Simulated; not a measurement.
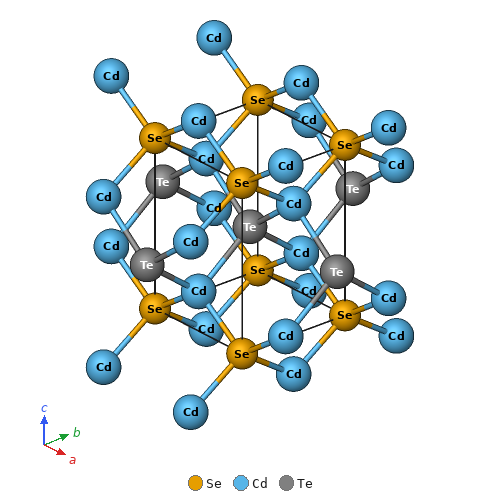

The compound is Cd₂TeSe (space group P-4m2, No. 115), taken as coordinates from a relaxation with the program, DFT, r2SCAN, plane waves, PAW; the starting structure was generated, so it need not be a known form of this composition.

Bonds are taken as Cd–Se below 3 Å and Cd–Te below 3.2 Å. Simplification: prune 0- and 1-connected atoms, fold 2-connected ones into links.

Question: What kind of net remains, and which atoms are its nodes?

Answer: A uninodal 4-connected, three-periodic net: Se, Cd and Te are 4-connected nodes.

Question: Which named net is it?

Answer: It is the dia net, known from diamond, zinc blende and cristobalite.

Question: Is the net interpenetrated?

Answer: It is a single net, without interpenetration.

Question: Give the point symbol of each node (shortest cycle at each angle).

Answer: Se, Cd and Te: 6⁶.

The simplified net, drawn on the atoms' positions. Nodes are coloured by element. Edges to nodes outside the piece are drawn as stubs.

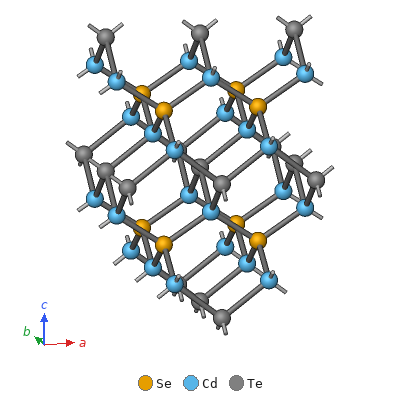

Timing: the r2SCAN relaxation behind this (4 atoms in its input) needed 34 s on 2 threads (processor not recorded). The program was a development build.
